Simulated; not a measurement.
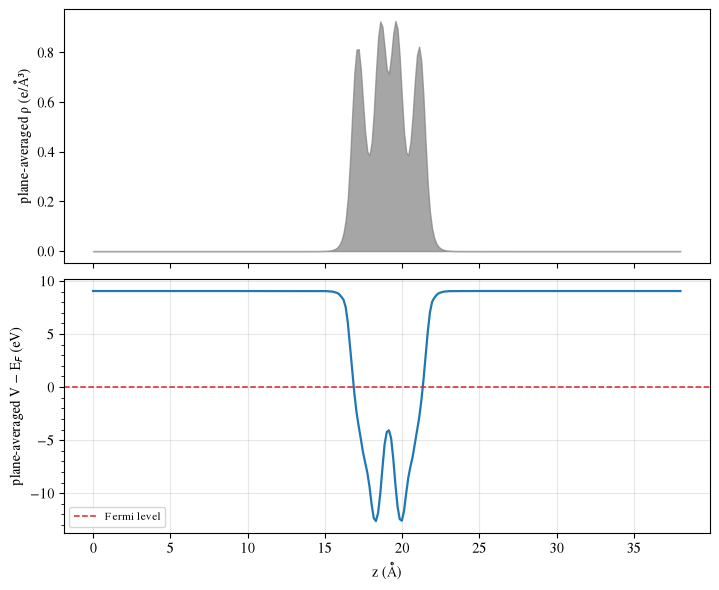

Figure 1: SiO₂. Plane average of the electrostatic potential (local pseudopotential plus Hartree) felt by an electron and of the valence charge density (pseudo) across the slab.

A structure generated by program, which may or may not match a known phase.

All numbers below come from DFT PBE+D3(BJ), scalar-relativistic, plane waves, PAW.

In a PAW calculation such maps are meaningful between the atoms, not at the nuclei.

### How far above the Fermi level of the calculation is the vacuum level?

9.1 eV. The slab has a gap, so where the Fermi level lies in it, or at its edge, is a convention, and this isn't a work function in the metallic sense.

### How thick is the slab, and how wide the vacuum?

The outermost nuclei are 4.0 Å apart, in 6 atomic planes; the rest of the cell's height, 34.1 Å, is vacuum.

Time and hardware: the PBE+D3(BJ) cell relaxation behind this (6 atoms in its input) took 2.1 min of wall time on one thread of Intel Xeon Platinum 8375C (Ice Lake), with a peak memory of 0.61 GiB. The host was shared, and the program was a development build.
